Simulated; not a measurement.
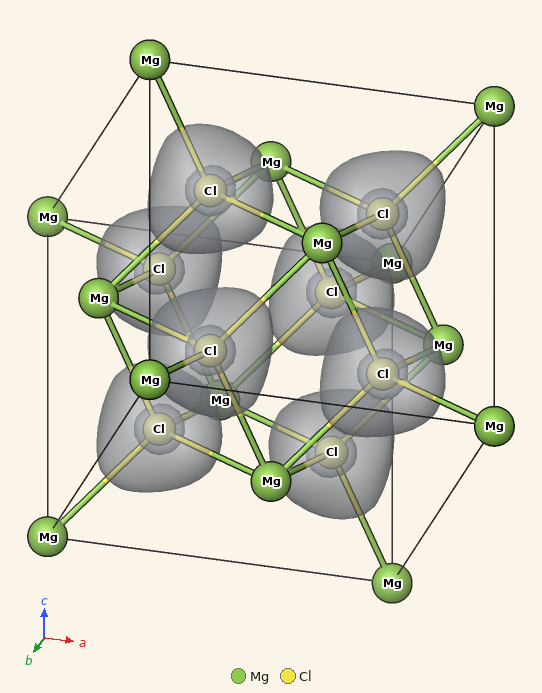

Figure 1: MgCl2. Isosurface of the ELF at 0.75 (grey), seen at an oblique angle. Core shells and regions of very low density are left out. Sticks mark near contacts.

Space group Fm-3m; a structure generated by program, which may or may not match a known phase.

Method: DFT PBE, scalar-relativistic, plane waves, PAW.

Core electrons are frozen (PAW), and the valence fields are smoothed inside the atomic spheres.

Q: Identify the bonds, lone pairs and shells in this picture.

A: The ELF exceeds this value in eight regions wrapped around Cl (the valence shell of each), counted in one cell of 12 atoms. Regions shared between cells count once.

Values along some short contacts:
Mg–Cl (2.76 Å): the ELF peaks at about 0.90 in the valence shell of Cl, 0.9 Å from its nucleus, and falls to about 0 next to Mg: an ionic contact with no shared pair.

Timing: the PBE single point behind this (3 atoms in its input) needed 14 s of wall time on one thread of Arm Neoverse V2, with a peak memory of 0.3 GiB. The host was shared, so the time is rough. The program was a development build.
